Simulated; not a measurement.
**FeO: density, localisation and related maps**

Input

```
crystal:
  lattice:
    - [2.648969275, 0.0, 0.0]
    - [0.0, 2.648969275, 0.0]
    - [0.0, 0.0, 2.648969275]
  atoms:
    - { symbol: Fe, position: [0.5, 0.5, 0.5], spin: 3.8 }
    - { symbol: O, position: [0.0, 0.0, 0.0], spin: 0.43 }
basis:
  ecutwfc: 420
kpoints:
  mp_grid: { grid: [20, 20, 20] }
hamiltonian:
  xc: pbe
scf:
  occupations: { method: gaussian, width: 0.1 }
output:
  forces: true
  stress: true
  eigenvalues: true
  populations: true
  write_density: true
  write_potential: true
  elf: true
  volumetric_format: npy
magnetization:
  spin_polarized: true
relax:
  adjacent_minimum: "off"
  f_tol: 0.01
  max_steps: 80
  cell: { stress_tol: 0.05 }
```

Command:

```sh
dft run input.yaml --threads 1 --pin off --max-ram 2560MiB --backend cpu --events-out ev --progress --plain --runs-dir out
```

Below, planes, directions and counts refer to the conventional cell (a = 2.65 Å, b = 2.65 Å, c = 2.65 Å, α = 90.00°, β = 90.00°, γ = 90.00°).

The fields are those of the relaxed geometry.

Space group Pm-3m; started from the CuAu (L1_0)_123 prototype, which need not be the ambient phase; spin-polarised.

Method: DFT PBE, scalar-relativistic, plane waves, PAW.

In a PAW calculation such maps are meaningful between the atoms, not at the nuclei.

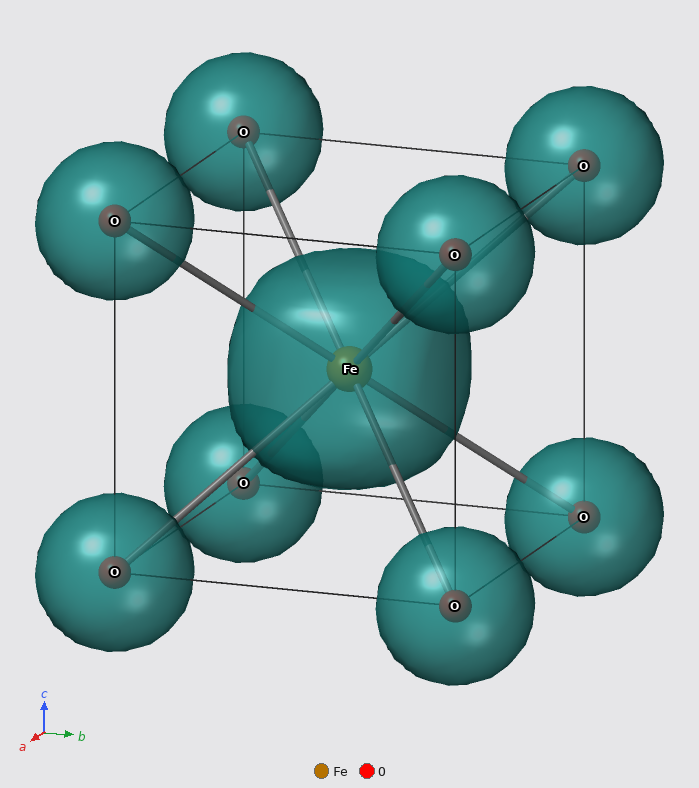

Figure 1. Isosurfaces of the magnetisation density (up minus down) at +0.15 (teal) and −0.15 e/Å³ (pink), seen slightly off an axis. Sticks mark near contacts.

Q: Which atoms carry the moments, and with what signs?

A: The spin density sits on Fe: +3.5 μB in one cell of 2 atoms, with smaller moments on O (up to +0.40 μB): parallel moments, as they must be, since the calculation's own cell holds one magnetic site. The cell of the calculation (2 atoms) carries 4.0 μB of net spin moment. Only one sign reaches the isovalue.

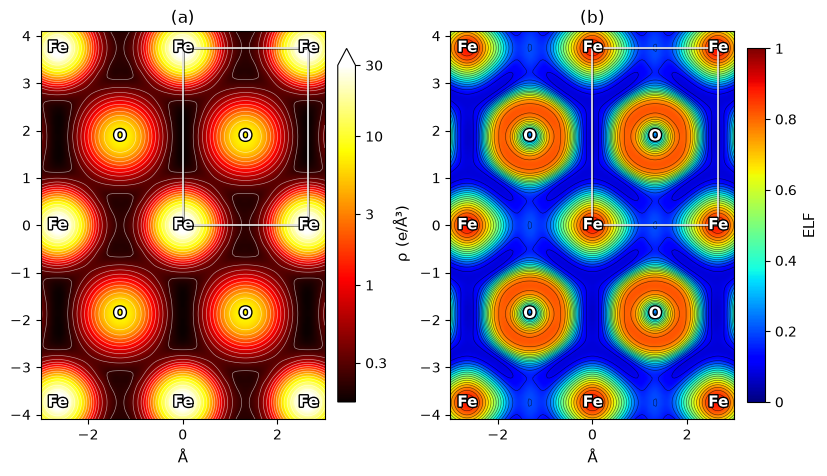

Figure 2. (a) valence electron density; (b) ELF on the (110) plane of the conventional cell.

Q: Read the bonding off the picture.

A:
- The section cuts through Fe and O sites.
- Fe–O (2.30 Å): ρ is about 0.31 e/Å³ halfway; the ELF peaks at about 0.80 in the valence shell of O, 0.6 Å from its nucleus, and drops to about 0.10 between the two atoms: no localised pair shows between them.
- Between the atoms the lowest density in this plane is 0.16 e/Å³.
- The features right at Fe lie inside the PAW spheres, where the map follows smoothed inner orbitals and isn't to be read closely.

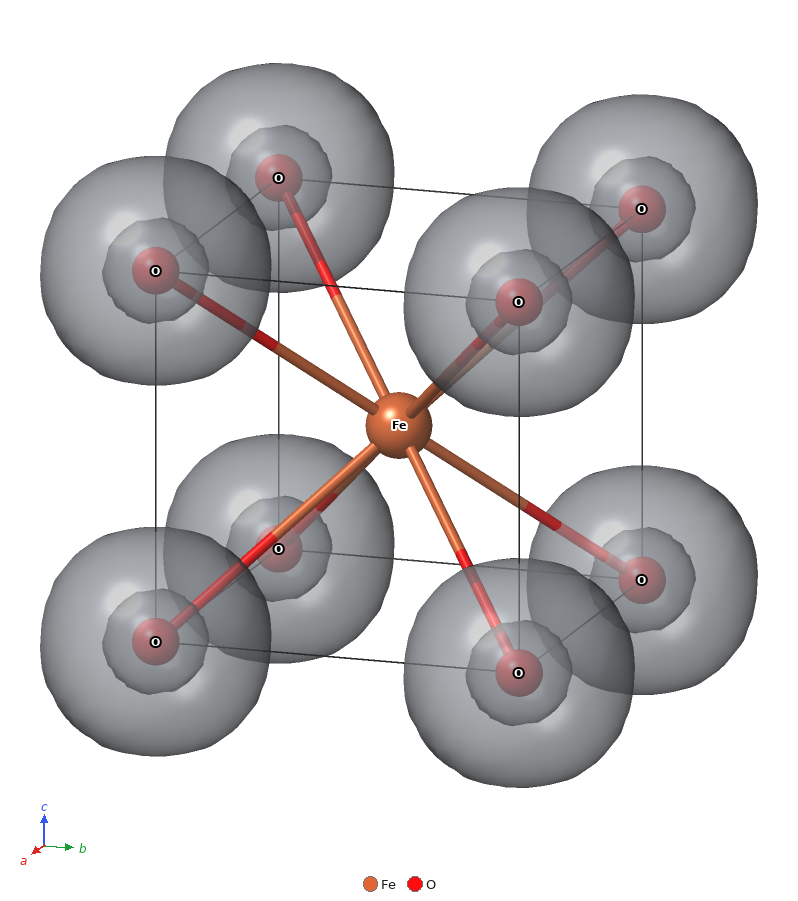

Figure 3. Isosurface of the electron localisation function at 0.7 (grey), seen slightly off an axis. Only the valence region is drawn (cores and ρ < 0.01 e/Å³ removed). Sticks mark near contacts.

Q: What do the ELF domains correspond to?

A: The ELF exceeds this value in one region wrapped around O (its valence shell), counted in one cell of 2 atoms. Regions shared between cells count once.

Q: Does the calculation make it a metal, or give it a gap?

A: It has no gap at the Fermi level in this calculation; for some compounds with open d or f shells that is a failure of the functional, or of the magnetic order tried, and not a property.

The PBE cell relaxation behind this (2 atoms in its input) took 62 s of wall time on one thread of Arm Neoverse V1, with a peak memory of 0.45 GiB. The host was shared with other jobs. The program was a development build.
